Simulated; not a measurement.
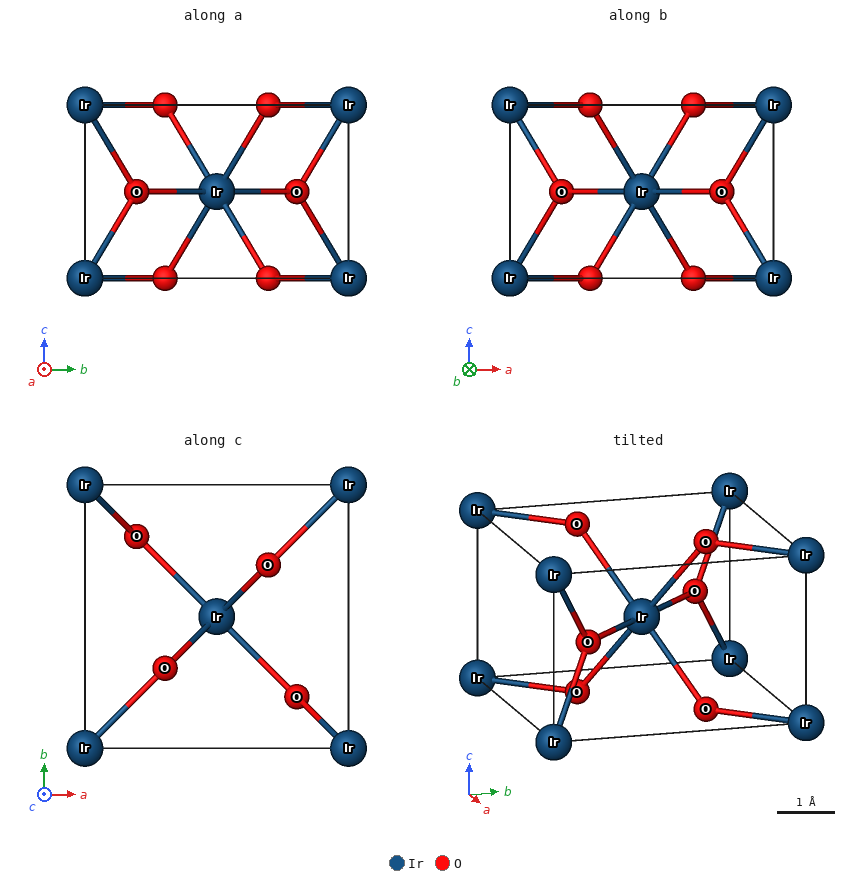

Ball-and-stick representation of a periodic structure, projected along the a axis, along the b axis, along the c axis and slightly off an axis. Thin lines show the conventional unit cell, with boundary atoms drawn in all their periodic places.

Lattice parameters: a = 4.680 Å, b = 4.680 Å, c = 3.076 Å, α = 90.00°, β = 90.00°, γ = 90.00°. Put a along x and b in the xy plane.

> Turn the picture into a POSCAR file, with free fractional coordinates to two decimals.

```
Ir O
1.0
     4.680    0.000    0.000
     0.000    4.680    0.000
     0.000    0.000    3.076
Ir O
2 4
Direct
  0.00 0.00 0.00
  0.50 0.50 0.50
  0.30 0.30 0.00
  0.70 0.70 0.00
  0.80 0.20 0.50
  0.20 0.80 0.50
```

Provenance: a generated cell, made by putting these elements into a known structure type (the compound may or may not exist in this form); not relaxed. It was run through an electronic-structure code as a DFT input.

At this level of theory the cell isn't at rest (stretched, at -5 GPa), so its distances can differ from those at equilibrium, the more so the softer the solid.

Cost: the run behind this (6 atoms in its input) needed 52 s on one thread (processor not recorded). The program was a development build.
